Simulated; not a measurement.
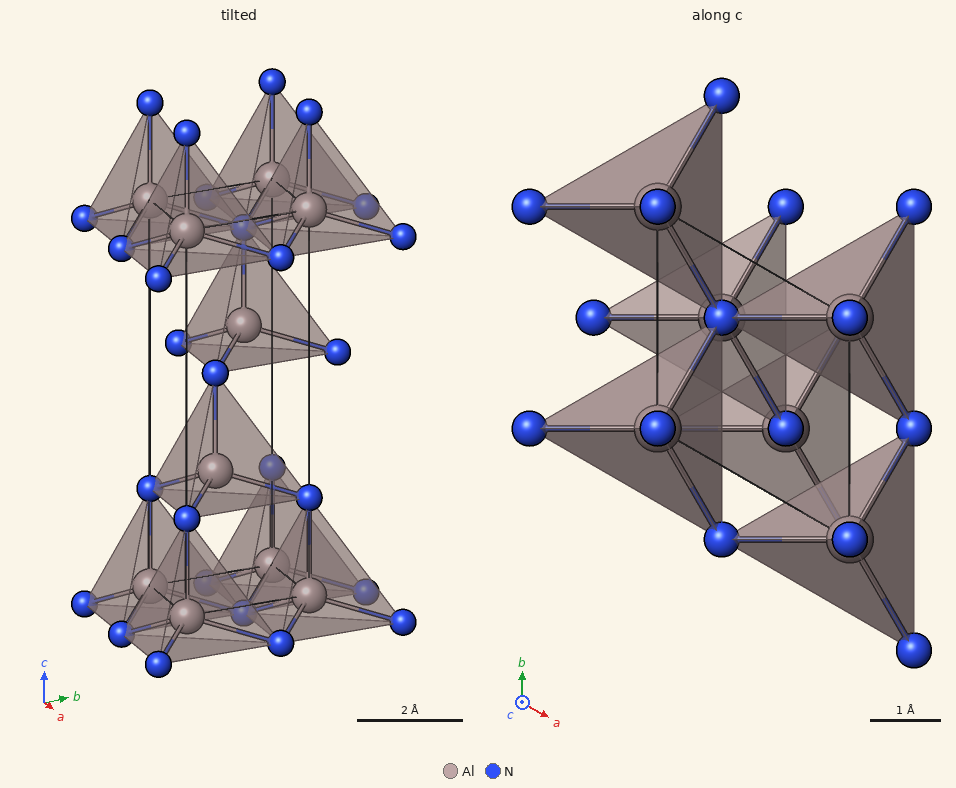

This polyhedral model is shown slightly off an axis and along the c axis. The frame is the conventional unit cell; atoms at its boundary are shown with their periodic copies. Some atoms of the next cells are drawn as well.

AlN, space group R3m (No. 160), a = 3.183 Å, b = 3.183 Å, c = 7.495 Å, α = 90.00°, β = 90.00°, γ = 120.00°. The initial geometry was a structure type filled with these elements by a generator (whether the compound takes this form wasn't checked). The cell was then strained or its atoms displaced on purpose. It was the input of a calculation with the program.

This one geometry was computed with an electronic-structure code (DFT, plane waves, PAW) at three levels of theory: r2SCAN, HSE06 and PBE. It was relaxed with r2SCAN and then strained.

**Which level gives the highest pressure at this volume, and what does that say about its equilibrium volume?**

Highest: PBE (-4.8 GPa), which points to the largest equilibrium volume. Lowest, with the smallest volume: HSE06 (-10.0 GPa). Levels within 0.5 GPa of each other can't be told apart.

**How does the band gap change with the level of theory?**

PBE: a gap of 3.08 eV, indirect; r2SCAN: a gap of 3.68 eV, indirect; HSE06: a gap of 4.29 eV, indirect.

**Collect the results in a table.**

| level | cutoff (eV) | k-mesh of the run's cell | gap (eV) | pressure (GPa) |
| --- | --- | --- | --- | --- |
| r2SCAN | 500 | 10×10×10 | 3.68 | -9.3 |
| HSE06 | 420 | 8×8×8 | 4.29 | -10.0 |
| PBE | 420 | 10×10×10 | 3.08 | -4.8 |

Gaps are taken on the k-mesh, the band path or extra points of each run.

Wall-clock times with 2 atoms in the input: PBE single point, 1.1 s on 2 threads; r2SCAN single point, 2 s on 2 threads; HSE06 single point, 22 s on one NVIDIA H100 GPU, with 2 threads. They ran on 2 threads of AMD EPYC 7R13 (Zen 3), plus one NVIDIA H100 GPU for one of the runs. The times give a sense of scale, and aren't a controlled comparison. The hosts were shared, so the times are rough. The program was a development build.
